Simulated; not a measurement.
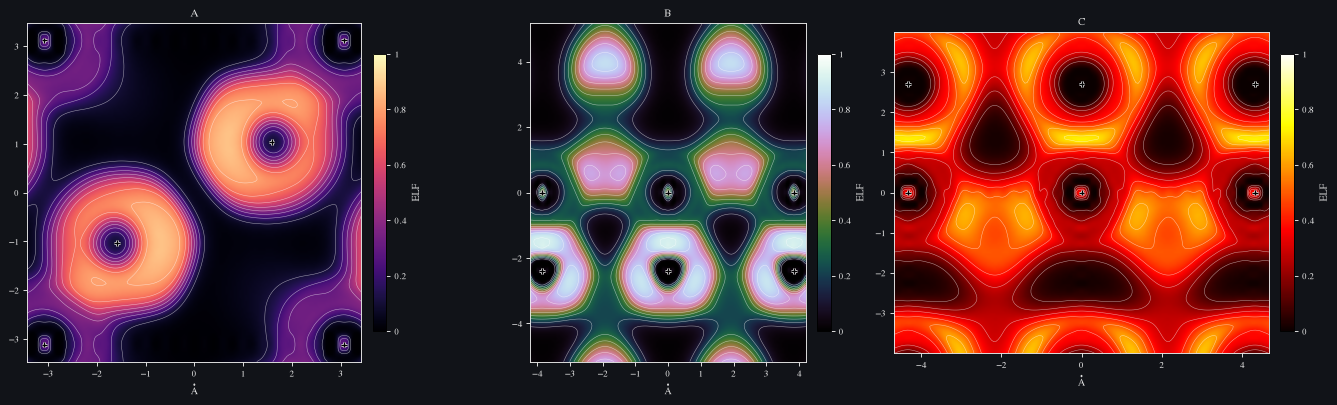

The electron localisation function of 3 systems, each on a plane through atoms (crosses mark nuclei in the plane).

Computed with DFT, PBE, plane waves, PAW.

System 1: GeSe₂, the (110) plane of the conventional cell. Space group P-3m1; started from the 1T (CdI2) bulk prototype, which need not be the ambient phase; not relaxed (largest force 0.3 eV/Å); computed pressure about 3 GPa in this cell.

```yaml
crystal:
  lattice:
    - [3.59832, 0.00000, 0.00000]
    - [-1.79916, 3.11624, 0.00000]
    - [0.00000, 0.00000, 6.14616]
  atoms:
    - { symbol: Ge, position: [0.00000, 0.00000, 0.00000] }
    - { symbol: Se, position: [0.33333, 0.66667, 0.24238] }
    - { symbol: Se, position: [0.66667, 0.33333, 0.75762] }
```

System 2: GaP, the (100) plane of the conventional cell. Space group R3m; started from the zincblende prototype, which need not be the ambient phase; changed on purpose from its base cell (shear 111 strain +2.0%).

```cif
data_structure
_symmetry_space_group_name_H-M 'P 1'
_symmetry_Int_Tables_number 1
_cell_length_a 3.8543
_cell_length_b 3.8543
_cell_length_c 9.6299
_cell_angle_alpha 90.000
_cell_angle_beta 90.000
_cell_angle_gamma 120.000
_cell_volume 123.89
loop_
_atom_site_label
_atom_site_type_symbol
_atom_site_fract_x
_atom_site_fract_y
_atom_site_fract_z
_atom_site_occupancy
Ga1 Ga 0.00000 0.00000 0.99922 1
Ga2 Ga 0.33333 0.66667 0.66588 1
Ga3 Ga 0.66667 0.33333 0.33255 1
P1 P 0.00000 0.00000 0.75078 1
P2 P 0.33333 0.66667 0.41745 1
P3 P 0.66667 0.33333 0.08412 1
```

System 3: GaSb, the (010) plane of the conventional cell. Space group P6₃mc; started from the wurtzite prototype, which need not be the ambient phase; changed on purpose from its base cell (uniaxial z strain +2.5%).

```
Ga Sb
1.0
     4.32364    0.00000    0.00000
    -2.16182    3.74438    0.00000
     0.00000    0.00000    7.29796
Ga Sb
2 2
Direct
  0.33333 0.66667 0.00185
  0.66667 0.33333 0.50185
  0.33333 0.66667 0.37315
  0.66667 0.33333 0.87315
```

Question: Which map belongs to which system?

Answer: Panel A is system 1, GeSe₂: the plane holds Ge and Se. Ge–Se (2.56 Å): the ELF is about 0.70 at the midpoint. Panel B is system 2, GaP: the plane holds Ga and P. Ga–P (2.39 Å): the ELF peaks at about 0.90 in the valence shell of P, 0.8 Å from its nucleus, and is about 0.75 at the midpoint. Panel C is system 3, GaSb: the plane holds Ga and Sb. Ga–Sb (2.71 Å): the ELF peaks at about 0.75 between the atoms.

Run times: 3 timed runs behind this (PBE single point; inputs of 2 to 4 atoms) took 2.9 to 14 s of wall time each, on 4 threads of Intel Xeon at 2.5 GHz (Skylake/Cascade Lake). Launch command: `dft run input.yaml --threads 4 --pin off --max-ram 4608MiB --backend cpu --events-out ev --progress --plain --runs-dir out`. The hosts were shared with other jobs. The program was a development build.
